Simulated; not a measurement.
```
Ni
1.0
     2.47728    0.00000    0.00000
    -1.23864    2.14539    0.00000
     0.00000    0.00000    8.11545
Ni
4
Direct
  0.00000 0.00000 0.00000
  0.00000 0.00000 0.50000
  0.33333 0.66667 0.25000
  0.66667 0.33333 0.75000
```

Space group P6₃/mmc; set up as Ni, dhcp; a generated structure, not necessarily the stable one; changed on purpose from its base cell (volume × 1.04); computed pressure about −8 GPa in this cell; computed without spin polarisation.

Computed with DFT, PBEsol, plane waves (420 eV) with PAW, scalar-relativistic.

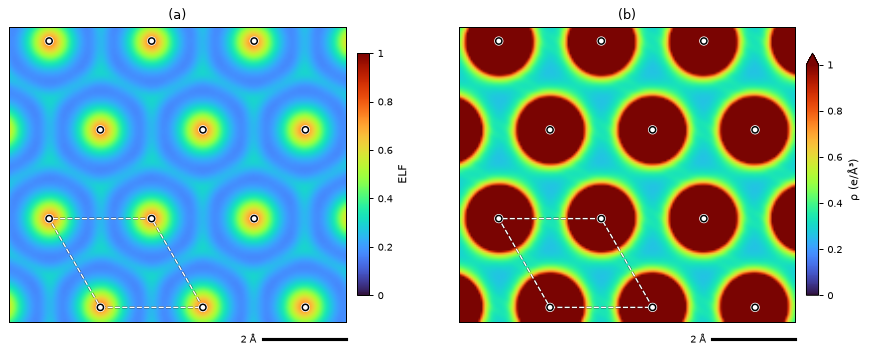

Ni. (a) ELF; (b) valence pseudo-density on the (001) plane of the conventional cell. Circles mark the nuclei in the plane (Ni).

Core electrons are frozen (PAW), and the valence fields are smoothed inside the atomic spheres.

Q: Interpret the plot.

A: Atoms in the plane: Ni. Ni–Ni (2.48 Å): ρ at the midpoint is about 0.33 e/Å³; the ELF is about 0.25 at the midpoint: no localised pair shows between them. Between the atoms the lowest density in this plane is 0.27 e/Å³. The features right at Ni lie inside the PAW spheres, where the map follows smoothed inner orbitals and isn't to be read closely.

Q: Does the calculation make it a metal, or give it a gap?

A: It has no gap at the Fermi level in this calculation.

Timing: the PBEsol equation of state behind this (4 atoms in its input) took 7.8 s (wall time) on 2 threads of Arm Neoverse V1. The host was shared with other jobs. The program was a development build.
